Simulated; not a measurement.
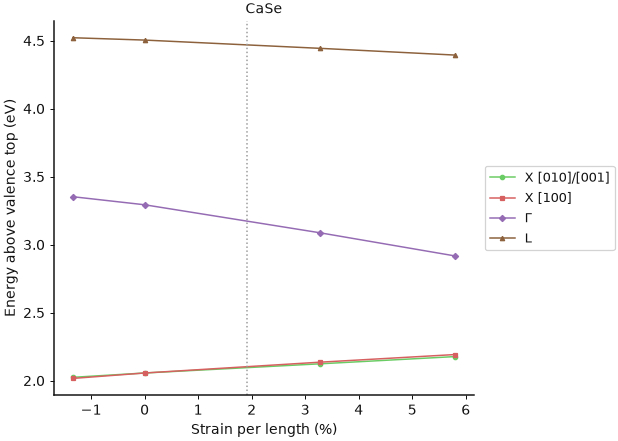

Lowest conduction level at each named k point, counted from the valence-band top at Γ. The names follow the standardised cell of this lattice; in reduced coordinates of the cell that was run, L is (0.5, 0.5, 0.5). One run is left out (dotted line).

System: rocksalt CaSe, space group Fm-3m, 2 atoms in the primitive cell, relaxed with r2SCAN; unstrained, cubic a = 5.935 Å. The cell is strained along x with the other two lengths held; symmetry fixes the atoms. Points keep the names and reduced coordinates of the unstrained primitive cell. Computed with an electronic-structure code: PBE, built-in PAW set, no spin polarisation, no spin-orbit coupling, 8×8×8 k mesh, 420 eV cutoff.

| strain | X [010]/[001] (eV) | X [100] (eV) | Γ (eV) | L (eV) |
| --- | --- | --- | --- | --- |
| −1.34 % | 2.02 | 2.02 | 3.35 | 4.52 |
| 0 % | 2.06 | 2.06 | 3.29 | 4.50 |
| +3.27 % | 2.12 | 2.14 | 3.09 | 4.44 |
| +5.8 % | 2.18 | 2.19 | 2.92 | 4.39 |

Fill in the row for +1.92 %.

Answer. Fits through the other points give 2.10 eV at X [010]/[001], 2.10 eV at X [100], 3.16 eV at Γ and 4.47 eV at L (straight lines). The run itself gives 2.10, 2.10, 3.18 and 4.47 eV, within 0.02 eV of the estimates.

How fast do the levels move with strain?

Answer. Straight lines through the points have slopes of +21 at X [010]/[001], +24 at X [100], −62 at Γ and −18 at L (meV for each 1 % of strain).

The strain splits the threefold valence top at Γ, and levels count from its highest part. Spin-orbit coupling is left out, which matters for Se. LDA, GGA and most meta-GGA functionals understate gaps.

Timing: 5 timed runs behind this (PBE single point; inputs of 2 atoms) needed 0.83 to 1.5 s of wall time each (median 1.1 s), on 2 to 4 threads of Arm Neoverse V1 (where recorded). Launch command of the longest: `dft run input.yaml --threads 4 --pin off --max-ram 3686MiB --backend cpu --events-out ev --progress --plain --runs-dir out`. Some hosts were shared, so the times are rough. The program was a development build.
